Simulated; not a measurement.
# How the conductance of W/AlN/Mo changes with thickness, part 2 of 8

Aim: the conductance of W/AlN/Mo junctions as the barrier thickens. The lower electrode is W bcc(001), the upper one Mo bcc(001); the barrier is AlN zinc blende(001) (Al and Al faces). In the first transport cell, after relaxation, the nearest pair of electrode and barrier is W–Al at 2.82 Å, at a slant, at the lower face and Mo–Al at 2.78 Å, at a slant, at the upper one. All share a net of side 3.17 Å, which strains the lower electrode by +0.0 %, the upper one by +0.6 % and the barrier by +1.9 %, against typed lattice constants near PBE's. The first steps treat the bulk electrodes alone.

PBE DFT, plane waves, PAW files (the session's first sound run).

So far: The starting structure; Layer spacing of the electrode, electrode W bcc(001).

### Step 3. Layer spacing of the electrode, electrode Mo bcc(001)

System of this step: Mo. It takes space group I4/mmm (No. 139, tetragonal). The conventional cell has a = 3.170 Å, b = 3.170 Å, c = 3.136 Å, α = 90.00°, β = 90.00°, γ = 90.00°. Nearest to Mo lie 8 Mo at 2.74 Å.

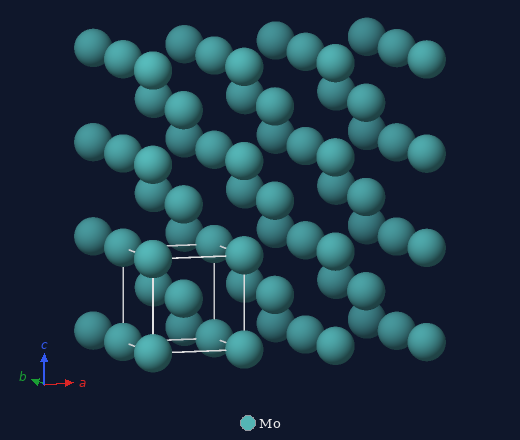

The cell of this step (molybdenum teal). 3×2×3 cells are drawn. Some periodic images of atoms are drawn too.

The electrode is held to the junction's net and relaxed along the normal; its spacing is used for the ideal lead layers.

The input, input.yaml:

```yaml
crystal:
  lattice:
    - [3.17, 0.0, 0.0]
    - [0.0, 3.17, 0.0]
    - [0.0, 0.0, 3.136]
  atoms:
    - { symbol: Mo, position: [0.0, 0.0, 0.0] }
    - { symbol: Mo, position: [0.5, 0.5, 0.5] }
kpoints:
  mp_grid: { grid: [10, 10, 10] }
scf:
  occupations: { method: fermi_dirac, width: 0.1 }
  max_iter: 150
hamiltonian:
  xc: pbe
relax:
  f_tol: 0.01
  max_steps: 40
  cell: { fix: [a, b, angles] }
```

Started as:

```sh
$ dft run input.yaml --threads 4 --pin off --max-ram 12288MiB --backend cpu --events-out ev --progress --plain --runs-dir out
```

Numbers of over 12 decimals in the logs are rounded to 6 here.

What it wrote:

```text
[...]
Crystal: 2 atoms, lattice volume = 31.513 Å³
Basis set: ecut = 420 eV, 619 PW (Γ), exchange–correlation on 48×48×48 points (8 copies of the dense FFT grid, shifted against one another)
Bands: 18, of which v1, the nominal top of the filled ones, is band 14 counted from 1 (13 counted from 0)
Symmetry: 32 space group operations
[...]
k-points: 126 of 1000
[...]
SCF iter   1: F=—  HF=-9912.064905 eV  |F-HF|=—  |Δ(HF+E_count)|=         —  Δρ=2.48e-3  dr2=8.72e-4  ethr=1.77e-3  ⟨swp⟩=5.1  Hψ=10027  notcnv=0
[...]
SCF iter   6: F=-9912.065089 eV  HF=-9912.065089 eV  |F-HF|=2.88e-8  |Δ(HF+E_count)|=   1.30e-7  Δρ=1.40e-5  dr2=3.36e-8  ethr=3.57e-10  ⟨swp⟩=4.0  Hψ=7819  notcnv=0
SCF 1 converged in 6 iterations: F = -9912.065089 eV  dr2 = 3.36e-8
[...]
relax step   1: F+E_penalty+E_count = -9912.06508892 eV  Δ(F+E_penalty+E_count) = +0.000e0 eV  max|allowed force component| = 5.916e-31 eV/Å  Δτ_max = 0.0000 Å  P = +0.396 GPa  Ω = 31.513 Å³  fix = [a, b, alpha, beta, gamma]  reactions: a -0.704, b -0.704 GPa  (6 SCF iters, dr2 threshold 1.00e-7 eV, accepted)
Crystal: 2 atoms, lattice volume = 32.108 Å³
[...]
SCF iter   6: F=-9912.058642 eV  HF=-9912.058642 eV  |F-HF|=5.46e-12  |Δ(HF+E_count)|=  4.33e-10  Δρ=2.77e-7  dr2=9.46e-12  ethr=2.33e-12  ⟨swp⟩=1.0  Hψ=6939  notcnv=0
SCF 2 converged in 6 iterations: F = -9912.058642 eV  dr2 = 9.46e-12
relax step   2: F+E_penalty+E_count = -9912.05864242 eV  Δ(F+E_penalty+E_count) = +6.447e-3 eV  max|allowed force component| = 1.183e-29 eV/Å  Δτ_max = 0.0000 Å  P = -4.274 GPa  Ω = 32.108 Å³  energy of the carried Pulay correction = -1.728e-4 eV  fix = [a, b, alpha, beta, gamma]  (6 SCF iters, dr2 threshold 2.00e-7 eV, rejected (line search))
Crystal: 2 atoms, lattice volume = 31.697 Å³
[...]
SCF iter   6: F=-9912.066453 eV  HF=-9912.066453 eV  |F-HF|=5.46e-12  |Δ(HF+E_count)|=  1.29e-10  Δρ=2.15e-7  dr2=5.39e-12  ethr=1.00e-12  ⟨swp⟩=5.2  Hψ=10018  notcnv=0
SCF 3 converged in 6 iterations: F = -9912.066453 eV  dr2 = 5.39e-12
relax step   3: F+E_penalty+E_count = -9912.06645252 eV  Δ(F+E_penalty+E_count) = -1.364e-3 eV  max|allowed force component| = 7.396e-31 eV/Å  Δτ_max = 0.0000 Å  P = -1.105 GPa  Ω = 31.697 Å³  energy of the carried Pulay correction = -5.373e-5 eV  fix = [a, b, alpha, beta, gamma]  reactions: a -1.603, b -1.603 GPa  (6 SCF iters, accepted)
[...]
relax step   4: F+E_penalty+E_count = -9912.06645729 eV  Δ(F+E_penalty+E_count) = -4.767e-6 eV  max|allowed force component| = 1.893e-29 eV/Å  Δτ_max = 0.0000 Å  P = -1.045 GPa  Ω = 31.690 Å³  energy of the carried Pulay correction = -5.156e-5 eV  fix = [a, b, alpha, beta, gamma]  reactions: a -1.567, b -1.567 GPa  (6 SCF iters, dr2 threshold 3.00e-8 eV, accepted)
[...]
SCF iter   8: F=-9912.066507 eV  HF=-9912.066507 eV  |F-HF|=1.82e-12  |Δ(HF+E_count)|=    0.00e0  Δρ=1.14e-10  dr2=1.37e-18  ethr=1.00e-12  ⟨swp⟩=1.0  Hψ=5040  notcnv=0
SCF 5 converged in 8 iterations: F = -9912.066507 eV  dr2 = 1.37e-18
relax step   5: F+E_penalty+E_count = -9912.06650709 eV  Δ(F+E_penalty+E_count) = -4.980e-5 eV  max|allowed force component| = 2.012e-29 eV/Å  Δτ_max = 0.0000 Å  P = -1.046 GPa  Ω = 31.690 Å³  fix = [a, b, alpha, beta, gamma]  reactions: a -1.568, b -1.568 GPa  stress off target by 2.77e-3 GPa on what of the cell is left free  SCF on the basis re-selected at this cell (its energy is not comparable with the rows above)  (8 SCF iters)
[...]
SCF converged after 8 iterations
Free energy (F): -9912.066507 eV
[...]
Internal energy: -9912.024600 eV  (E = F + TS)
E sigma→0 (E₀):  -9912.045554 eV
Entropy (-TS):   -0.041907 eV (-20.954 meV/atom)
Fermi energy:    20.803445 eV
[...]
--- Stress (GPa, compression-positive) ---
       -1.567905      -0.000000       0.000000
       -0.000000      -1.567905      -0.000000
        0.000000      -0.000000      -0.002766
  P = ⅓ Tr σ = -1.0462 GPa (-10.462 kbar)
--- Band table (eV; the first three rows and the last of 126) ---
  k-point 0: bands = [... 10 lower, 15.4521, 19.4017, 19.4605, 19.4605, 22.3756, 22.4511, 24.6736, 24.6736]
  k-point 1: bands = [... 10 lower, 15.6416, 19.4434, 19.4434, 19.4984, 22.1644, 22.4810, 24.0776, 24.0776]
  k-point 2: bands = [... 10 lower, 16.1518, 19.4256, 19.4256, 19.7850, 21.4024, 22.7777, 22.9199, 22.9199]
  k-point 125: bands = [... 10 lower, 18.1753, 18.1753, 18.2057, 18.2057, 23.1537, 23.1537, 23.1941, 23.1941]
--- Relaxed structure (4 steps of the walk, 3 accepted, 1 SCFs on fresh bases) ---
[...]
cell:  # Å, volume = 31.6898 Å³
    - [3.17, 0, 0]
    - [0, 3.17, 0]
    - [0, 0, 3.153558]
  atoms:
    - { symbol: Mo, position: [0.0, 0.0, 0.0] }
    - { symbol: Mo, position: [0.500000, 0.500000, 0.5] }
```

The job ended after 4.8 s (4 threads of Arm Neoverse V1, shared host; peak memory 0.36 GiB; 18 s of CPU time).

The steps of the relaxation:

```
step  energy less that of the first step (eV)  largest force component (eV/Å)  pressure (GPa)  volume (Å³)
   1                                   0.0000                          0.0000            0.40        31.51
   2                                   0.0064                          0.0000           -4.27        32.11
   3                                  -0.0014                          0.0000           -1.11        31.70
   4                                  -0.0014                          0.0000           -1.05        31.69
  5*                                  -0.0014                          0.0000           -1.05        31.69
```

Relaxation steps marked * repeat the geometry before them on a plane-wave basis chosen anew for their cell, so energy and pressure can jump there. Relaxation step 2 was tried and not accepted.

The run keeps the 32 symmetry operations that it works with, so distortions that break them were not tested.

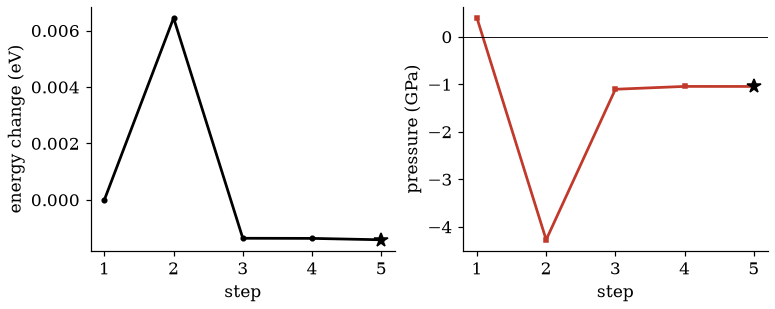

Energy and pressure along the relaxation. Stars mark steps on a basis chosen anew.

```
conventional cell, symmetrised  before  after  change
                         a (Å)   3.170  3.170  +0.0 %
                         b (Å)   3.170  3.170  +0.0 %
                         c (Å)   3.136  3.154  +0.6 %
              volume (Å³/atom)   15.76  15.84  +0.6 %
```

The relaxed structure:

```
Mo
1.0
     3.17000    0.00000    0.00000
     0.00000    3.17000    0.00000
     0.00000    0.00000    3.15356
Mo
2
Direct
  0.00000 0.00000 0.00000
  0.50000 0.50000 0.50000
```

This step gave:

- free energy: -9912.0665 eV
- Fermi energy: 20.80 eV
- pressure: -1.046 GPa

The cell grew by 0.6 % in volume.

(Continued in part 3 of 8.)

[Logs are printed without paths, hosts, clocks, repeated set-up lines and the standing remarks that a program may print on its own settings, such as how far it seeks lower states.]

[Hosts, paths, dates, database ids (printed as entryN), source tags and the programs' standing remarks are cut or masked in the printed files.]
